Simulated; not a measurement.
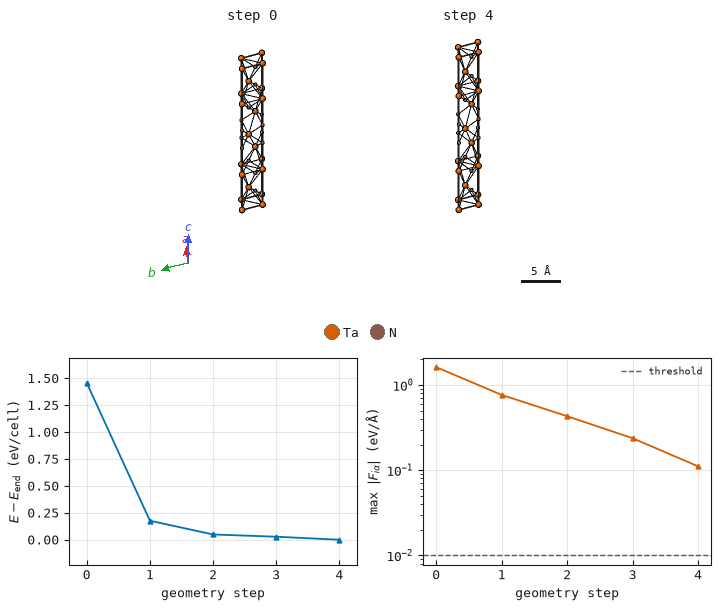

First and last geometry of a relaxation of a crystal of TaN (a generated structure, set up in P-6m2), with the history of the run. Style: ball-and-stick. Shown: the cell of the calculation, from a free direction.

Case: stacking ABACBCAB.

Computed with DFT PBE, scalar-relativistic, plane waves, PAW.

The input:
```yaml
crystal:
  lattice:
    - [3.1298722571, 0.0, 0.0]
    - [-1.5649361286, 2.7105488853, 0.0]
    - [0.0, 0.0, 20.316347587]
  atoms:
    - { symbol: Ta, position: [0.0, 0.0, 0.0] }
    - { symbol: "N", position: [0.6666666667, 0.3333333333, 0.0625] }
    - { symbol: Ta, position: [0.3333333333, 0.6666666667, 0.125] }
    - { symbol: "N", position: [0.6666666667, 0.3333333333, 0.1875] }
    - { symbol: Ta, position: [0.0, 0.0, 0.25] }
    - { symbol: "N", position: [0.3333333333, 0.6666666667, 0.3125] }
    - { symbol: Ta, position: [0.6666666667, 0.3333333333, 0.375] }
    - { symbol: "N", position: [0.0, 0.0, 0.4375] }
    - { symbol: Ta, position: [0.3333333333, 0.6666666667, 0.5] }
    - { symbol: "N", position: [0.0, 0.0, 0.5625] }
    - { symbol: Ta, position: [0.6666666667, 0.3333333333, 0.625] }
    - { symbol: "N", position: [0.3333333333, 0.6666666667, 0.6875] }
    - { symbol: Ta, position: [0.0, 0.0, 0.75] }
    - { symbol: "N", position: [0.6666666667, 0.3333333333, 0.8125] }
    - { symbol: Ta, position: [0.3333333333, 0.6666666667, 0.875] }
    - { symbol: "N", position: [0.6666666667, 0.3333333333, 0.9375] }
basis:
  ecutwfc: 420
kpoints:
  mp_grid: { grid: [12, 12, 3] }
hamiltonian:
  xc: pbe
scf:
  occupations: { method: gaussian, width: 0.1 }
output:
  forces: true
  stress: true
  eigenvalues: true
  populations: true
relax:
  adjacent_minimum: "off"
  f_tol: 0.01
  max_steps: 45
  cell: { stress_tol: 0.05 }
```

Run as
```bash
dft run input.yaml --threads 1 --pin off --max-ram 2560MiB --backend cpu --events-out ev --progress --plain --runs-dir out
```

> Did the run converge, and what did it change?

The run was cut off at its time limit before it had confirmed the relaxation, so the last structure need not be the relaxed one. The largest moves relative to the cell, 0.092 Å, are those of Ta5 and Ta13. Ta13 goes along −c. By element the largest moves are Ta 0.092 Å, N 0.037 Å. Cell: a = b 3.130 → 3.010 Å (−3.8 %), c 20.316 → 21.916 Å (+7.9 %). Volume −0.2 %. Near-neighbour distances that change, for instance: Ta1–Ta15 3.117 → 3.295 Å, Ta7–Ta9 3.117 → 3.278 Å, Ta13–Ta15 3.117 → 3.272 Å, Ta11–Ta11 3.130 → 3.010 Å. Among the angles between lasting bonds that change: Ta7–N8–Ta7 90.2° → 84.0°, Ta1–N16–Ta1 90.2° → 85.0°, Ta7–N8–Ta9 89.8° → 94.9°. The space group stays P-6m2 (No. 187). Over 4 geometry steps the energy falls by 1.457 eV per cell of the calculation. The largest force component goes from 1.6 to 0.11 eV/Å. The pressure goes from 0.62 to 0.69 GPa. Cost: 12 min on 1 thread of Arm Neoverse N1, on a shared host, peak memory 0.76 GiB.
